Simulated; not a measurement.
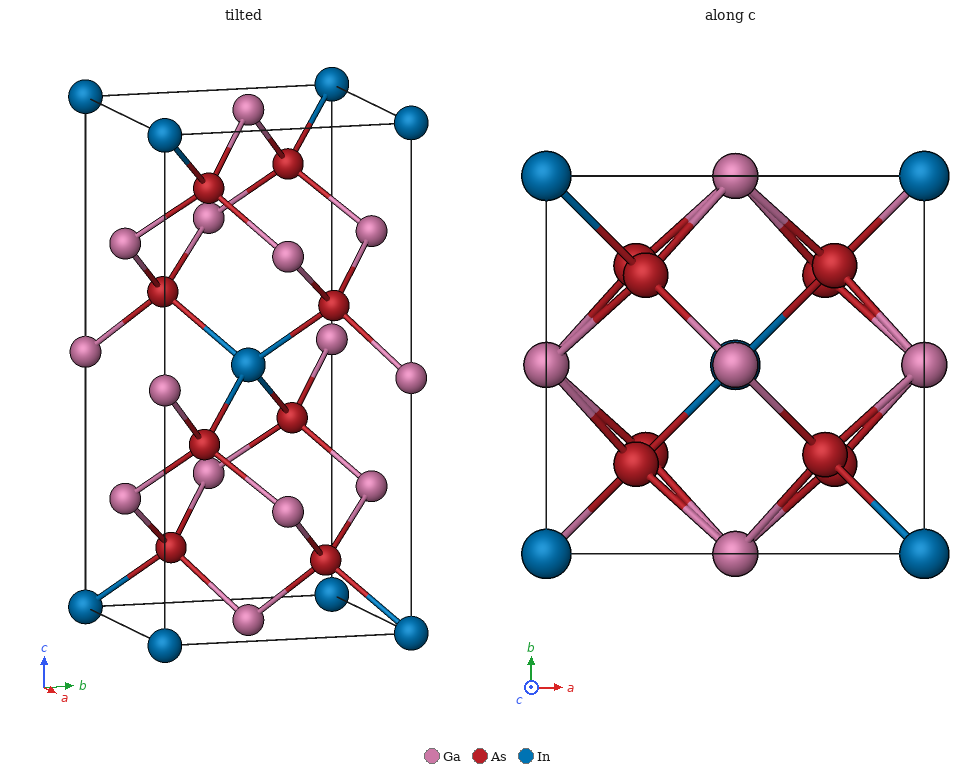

View slightly off an axis and along the c axis, drawn as a ball-and-stick model. Atoms at the boundary of the conventional unit cell (the box) are drawn once for each face, edge or corner they touch.

InGa₃As₄, space group I-42m (No. 121), a = 5.780 Å, b = 5.780 Å, c = 11.538 Å, α = 90.00°, β = 90.00°, γ = 90.00°. Provenance: a structure type filled with these elements by a generator (whether the compound takes this form wasn't checked). Earlier steps of the study may have refined or changed the cell and positions. The program was used for an electronic-structure calculation on it.

This one geometry was computed with an electronic-structure code (DFT, plane waves, PAW) at five levels of theory: r2SCAN, PBE0, PBE, HSE06 and PBE with spin-orbit coupling. It was relaxed beforehand with r2SCAN.

Q: Which level gives the highest pressure at this volume, and what does that say about its equilibrium volume?

A: Highest: PBE (2.5 GPa) and PBE with spin-orbit coupling (2.5 GPa), which points to the largest equilibrium volume. Lowest, with the smallest volume: r2SCAN (0.0 GPa), PBE0 (0.1 GPa) and HSE06 (0.4 GPa). Levels within 0.5 GPa of each other can't be told apart.

Q: How does the band gap change with the level of theory?

A: PBE with spin-orbit coupling: a gap of 0.06 eV, direct; PBE: a gap of 0.16 eV, direct; r2SCAN: a gap of 0.63 eV, direct; HSE06: a gap of 0.99 eV, direct; PBE0: a gap of 1.55 eV, direct.

Q: Collect the results in a table.

A:
| level | cutoff (eV) | k-mesh of the run's cell | gap (eV) | pressure (GPa) |
| --- | --- | --- | --- | --- |
| r2SCAN | 500 | 6×6×6 | 0.63 | 0.0 |
| PBE0 | 420 | 4×4×4 | 1.55 | 0.1 |
| PBE | 420 | 6×6×6 | 0.16 | 2.5 |
| HSE06 | 420 | 4×4×4 | 0.99 | 0.4 |
| PBE with spin-orbit coupling | 420 | 6×6×6 | 0.06 | 2.5 |

Gaps are taken on the k-mesh, the band path or extra points of each run.

Time and hardware: 5 timed runs behind this (inputs of 8 atoms) took 17 s to 3.1 min of wall time each (median 33 s), on 2 threads of AMD EPYC 7R13 (Zen 3), plus one NVIDIA H100 GPU for 3 of the runs. Of these: PBE band structure, 32 s on 2 threads; r2SCAN single point, 33 s on 2 threads; HSE06 single point, 97 s on one NVIDIA H100 GPU, with 2 threads; PBE0 single point, 3.1 min on one NVIDIA H100 GPU, with 2 threads. This isn't a like-for-like benchmark. The hosts were shared, so the times are rough. The program was a development build.
